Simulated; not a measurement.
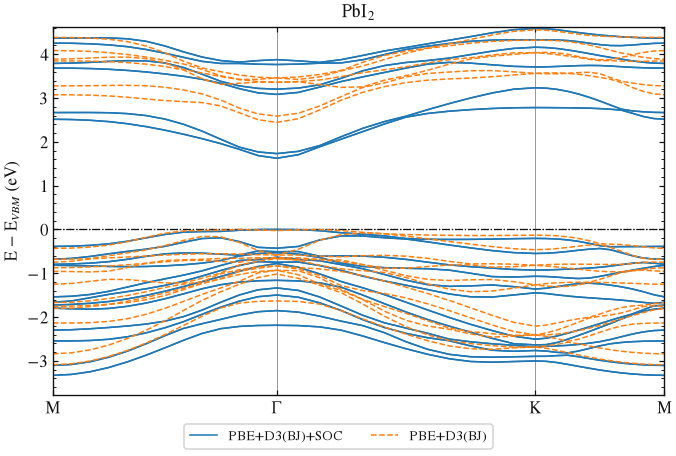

Band structures of a (001) slab cut from PbI2 (P-3m1), ended by I planes, 6 atoms in the cell, by two methods on the same cell. Each is counted from its own valence-band top.

### How do the methods compare?

PBE+D3(BJ)+SOC gives a gap of 1.63 eV along the path and PBE+D3(BJ) gives a gap of 2.44 eV along the path.

Settings. PBE+D3(BJ)+SOC: DFT PBE+D3(BJ), spin-orbit coupling, plane waves, PAW, 6×6×1 k mesh, 420 eV cutoff, Gaussian smearing of 0.05 eV. PBE+D3(BJ): DFT PBE+D3(BJ), scalar-relativistic, plane waves, PAW, no spin polarisation, 6×6×1 k mesh, 420 eV cutoff, Gaussian smearing of 0.05 eV.

Time and hardware: of two timed runs behind this (inputs of 6 atoms), the shorter took 89 s of wall time and the longer 12 min, on 2 threads of Arm Neoverse V1. The hosts were shared, so the times are rough. The program was a development build.
